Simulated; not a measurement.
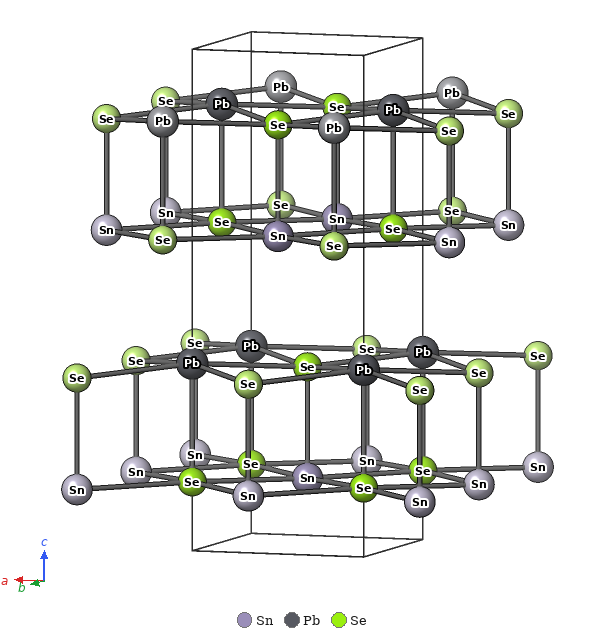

An orthographic ball-and-stick view of the structure, from a general direction. Atoms at the boundary of the conventional unit cell (the box) are drawn once for each face, edge or corner they touch. Bonded atoms from the next cells complete the picture, in fainter colours.

SnPbSe$_{2}$, space group Amm2 (No. 38), a = 4.39 Å, b = 4.32 Å, c = 12.18 Å, α = 90.00°, β = 90.00°, γ = 90.00°.

Electronic-structure method: DFT PBE, scalar-relativistic, plane waves, PAW. Parameters: a cutoff energy of 420 eV, k-points about 0.18 Å⁻¹ apart, Gaussian smearing of 0.02 eV, no spin polarisation.

### Does it come out as a metal, or with a gap?

A semiconductor at this level, with a gap of 0.52 eV on the k-mesh (the true edges may lie between mesh points, so the gap can be somewhat smaller).

The structure was taken from a structure type filled with these elements by a generator (whether the compound takes this form wasn't checked). It is drawn as it came out of a relaxation with the program, DFT PBE, scalar-relativistic, plane waves, PAW.

Cost: the PBE cell relaxation behind this (4 atoms in its input) needed 5.5 min of wall time on one thread of Arm Neoverse V1, with a peak memory of 0.75 GiB. Launch command: `dft run input.yaml --threads 1 --pin off --max-ram 3072MiB --backend cpu --events-out ev --progress --plain --runs-dir out`. The host was shared, and the program was a development build.
